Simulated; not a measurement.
Input of the run:

```
crystal:
  lattice:
    - [0.0, 4.12718, 0.0]
    - [4.12718, 0.0, 0.0]
    - [2.06359, 2.06359, -4.695653]
  atoms:
    - { symbol: "Y", position: [0.0, 0.0, 0.0] }
    - { symbol: Ru, position: [0.75, 0.25, 0.5] }
    - { symbol: Ru, position: [0.25, 0.75, 0.5] }
    - { symbol: Si, position: [0.354, 0.354, 0.292] }
    - { symbol: Si, position: [0.646, 0.646, 0.708] }
  symmetry: { tolerance: 0.0003 }
kpoints:
  mp_grid: { grid: [9, 9, 9], shift: [0, 0, 0] }
  band_path:
    path:
      - [0.0, 0.0, 0.0]
      - [0.5, 0.5, 0.5]
      - [0.5, 0.5, 0.25]
      - [0.0, 0.5, 0.0]
      - [0.0, 0.0, 0.0]
      - [0.0, 0.0, -0.5]
      - [0.0, 0.40343387, -0.29828307]
      - [0.0, 0.59656613, 0.29828307]
      - [0.0, 0.0, 0.0]
      - [0.5, 0.5, 0.5]
      - [0.40343387, 0.59656613, 0.5]
    npoints: 14
magnetization:
  spin_polarized: false
scf:
  occupations: { method: gaussian, width: 0.1358 }
  lower_state_search: "off"
  max_iter: 200
hamiltonian:
  pseudopotentials: { kind: paw }
  xc: pbesol
basis:
  ecutwfc: 420
  fft_grid_basis: typed
output:
  forces: true
  stress: true
  eigenvalues: true
  bader: true
  populations: true
  elf: true
  write_potential: true
  volumetric_format: npy
  dos:
    e_range: [-12, 8]
    de: 0.05
    projected: { site_lists: { Ru: [Ru], Si: [Si], "Y": ["Y"] } }
  write_density: true
checkpoint:
  read: saved_state
```

Run as:
```bash
dft run input.yaml --threads 1 --pin off --max-ram 2560MiB --backend cpu --events-out ev --progress --plain --runs-dir out
```

What Bader charges does it give?

The Bader charges are Y +1.69 e, Si +0.55 e and Ru −1.39 e. Summed over the cell, Y gives up most (1.7 e) and Ru takes most (2.8 e).

The structure was built from a prototype or by substitution, so it need not be a known phase. The atoms aren't at rest in this cell (largest force 2.3 eV/Å), so the relaxed material can differ. The cell is at 9 GPa in this functional.

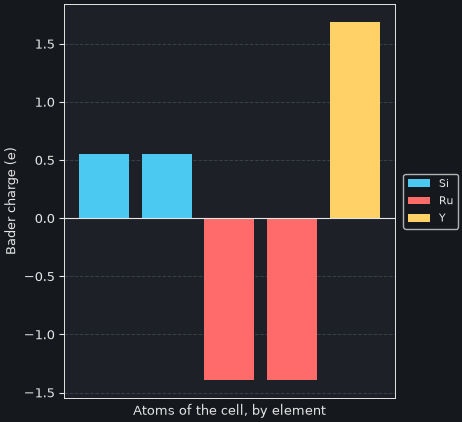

Bader charges of the atoms (positive: electrons lost).

Timing: the run behind this (5 atoms in its input) took 73 s of wall time on one thread (processor not recorded). The program was a development build.
